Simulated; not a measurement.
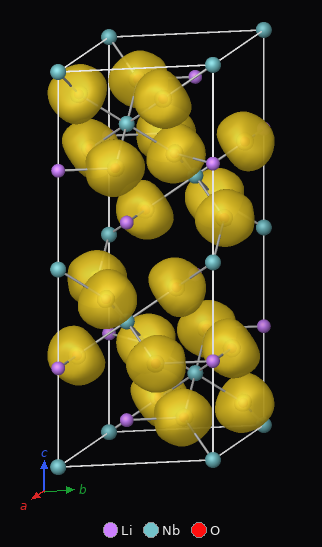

Figure 1: LiNbO3. Isosurface of the ELF at 0.6 (yellow), seen slightly off an axis. Only the valence region is drawn (cores and ρ < 0.01 e/Å³ removed). Sticks mark near contacts.

Space group R-3c; computed pressure about 13 GPa in this cell.

All numbers below come from an electronic-structure code, DFT, PBE, plane-wave PAW, default files, scalar-relativistic, frozen cores.

Core electrons are frozen (PAW), and the valence fields are smoothed inside the atomic spheres.

```
Li Nb O
1.0
     5.13780    0.00000    0.00000
    -2.56890    4.44947    0.00000
     0.00000    0.00000   13.22874
Li Nb O
6 6 18
Direct
  0.00000 0.00000 0.25000
  0.66667 0.33333 0.58333
  0.33333 0.66667 0.91667
  0.66667 0.33333 0.08333
  0.33333 0.66667 0.41667
  0.00000 0.00000 0.75000
  0.00000 0.00000 0.00000
  0.66667 0.33333 0.33333
  0.33333 0.66667 0.66667
  0.33333 0.66667 0.16667
  0.00000 0.00000 0.50000
  0.66667 0.33333 0.83333
  0.03554 0.33333 0.08333
  0.70221 0.66667 0.41667
  0.36887 0.00000 0.75000
  0.66667 0.70221 0.08333
  0.33333 0.03554 0.41667
  0.00000 0.36887 0.75000
  0.29779 0.96446 0.08333
  0.96446 0.29779 0.41667
  0.63113 0.63113 0.75000
  0.00000 0.63113 0.25000
  0.66667 0.96446 0.58333
  0.33333 0.29779 0.91667
  0.63113 0.00000 0.25000
  0.29779 0.33333 0.58333
  0.96446 0.66667 0.91667
  0.36887 0.36887 0.25000
  0.03554 0.70221 0.58333
  0.70221 0.03554 0.91667
```

**What do the ELF domains correspond to?**

The ELF exceeds this value in 18 regions wrapped around O (the valence shell of each), counted in one cell of 30 atoms. Any copies at cell faces, edges or corners count once.

Values along some short contacts:
Li–O (1.90 Å): the ELF peaks at about 0.85 in the valence shell of O, 0.6 Å from its nucleus, and falls to about 0.05 next to Li: a largely ionic contact. Nb–O (1.97 Å): the ELF peaks at about 0.80 in the valence shell of O, 0.6 Å from its nucleus, and drops to about 0.25 between the two atoms; no shared electron pair shows on this line.

**Does the calculation give a band gap?**

It is gapped, with a Kohn–Sham gap of 2.7 eV at the computed k-points (the band edges may lie off the mesh, which would make the gap smaller).

Timing: the run behind this (10 atoms in its input) took 6.3 s of wall time on 4 threads of Intel Xeon Platinum 8488C (Sapphire Rapids), with a peak memory of 0.61 GiB. Launch command: `dft run input.yaml --threads 4 --pin off --max-ram 8192MiB --backend cpu --events-out ev --progress --plain --runs-dir out`. The host was shared with other jobs. The program was a development build.
